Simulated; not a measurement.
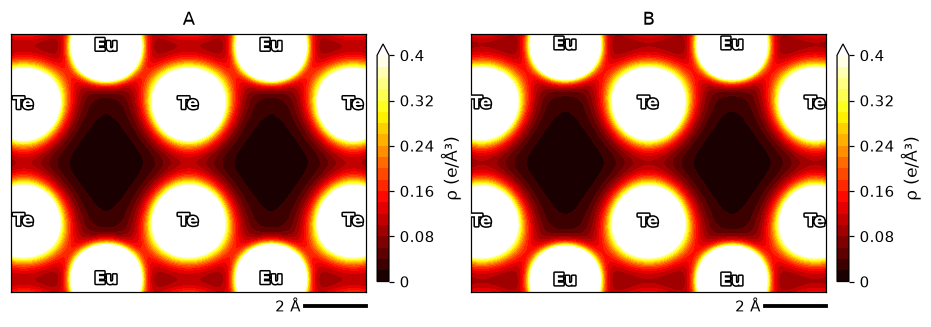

EuTe2. The valence electron density of two cells that differ in size, on the (11̄0) plane of each (indices in the axes of the calculation cell), at one length scale and on one colour scale; one has 36.2 and the other 37.5 Å³ an atom.

Level of theory: DFT PBE, scalar-relativistic, plane waves, PAW.

In a PAW calculation such maps are meaningful between the atoms, not at the nuclei.

The larger cell:

```yaml
crystal:
  lattice:
    - [0.00000, 3.83064, 3.83064]
    - [3.83064, 0.00000, 3.83064]
    - [7.66129, 7.66129, 0.00000]
  atoms:
    - { symbol: Eu, position: [0.00000, 0.00000, 0.00000] }
    - { symbol: Te, position: [0.25000, 0.25000, 0.12500] }
    - { symbol: Te, position: [0.75000, 0.75000, 0.37500] }
    - { symbol: Eu, position: [0.00000, 0.00000, 0.50000] }
    - { symbol: Te, position: [0.25000, 0.25000, 0.62500] }
    - { symbol: Te, position: [0.75000, 0.75000, 0.87500] }
```

The smaller cell: a = 5.354 Å, b = 5.354 Å, c = 10.708 Å, α = 60.00°, β = 60.00°, γ = 60.00°.

**Which panel shows the smaller cell, and what does the compression change?**

Panel A is the smaller cell, by 3 % in volume. From the larger cell to the smaller, the shortest Eu–Te contact goes from 3.32 to 3.28 Å, and the density at its midpoint from 0.17 to 0.18 e/Å³; the pressure goes from −1.2 to −0.1 GPa.

Wall times with 6 atoms in the input: PBE single point, 19 s; PBE fixed-volume relaxation, 46 s. They ran on 2 threads of Intel Xeon 6975P-C (Granite Rapids). Launch command: `dft run input.yaml --threads 2 --pin off --max-ram 2662MiB --backend cpu --events-out ev --progress --plain --runs-dir out`. Each time covers all that its run computed. The hosts were shared with other jobs. The program was a development build.
